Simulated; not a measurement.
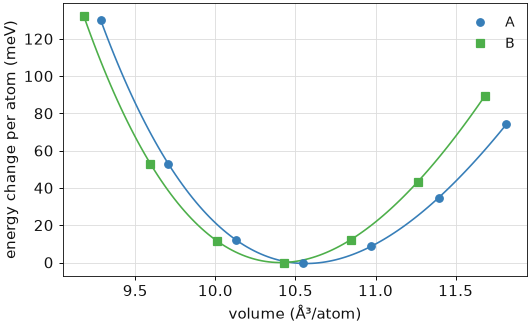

The figure compares two calculations of the energy against volume, each curve from its own zero. The first is for Ni, space group P6_3/mmc (No. 194).

The cell holds 4 atoms.

Calculation: plane-wave DFT, scalar-relativistic PAW made under PBE with cores redone for the functional, no dispersion; the given relaxed cell is scaled uniformly, energy at zero smearing counts from the unscaled cell, pressure at the given Fermi-Dirac smearing is positive in compression. Level: r2SCAN, spin-polarised. The state reached is ferromagnetic.

- wave cutoff: 500 eV
- smearing width: 0.05 eV
- k mesh: 16×16×5

In the second, the level changes from r2SCAN with spin to r2SCAN without spin, each curve being scaled from that level's own relaxed cell. The second calculation uses k mesh 17×17×5 and smearing width 0.1 eV.

**Which of A and B is the second calculation, and what did the change do?**

B. The equilibrium volume falls from 10.57 to 10.41 Å³/atom (−1.5 %) and the bulk modulus rises from 205 to 229 GPa (+12 %). The moments swell the lattice: the magnetovolume effect.

For r2SCAN with spin, limits of the calculation: search for a lower magnetic state is off.

For r2SCAN without spin, limits of the calculation: held non-magnetic: a magnetic state may lie lower.

V0 and the bulk modulus come from third-order Birch–Murnaghan fits.

Time and hardware: 14 timed runs behind this (r2SCAN equation of state; inputs of 4 atoms) took 28 s to 9.9 min of wall time each (median 84 s), on one thread of Intel Xeon Platinum 8259CL (Skylake/Cascade Lake). Launch command: `dft run input.yaml --threads 1 --pin off --max-ram 3584MiB --backend cpu --events-out ev --progress --plain --runs-dir out`. The hosts were shared, so the times are rough. The program was a development build.
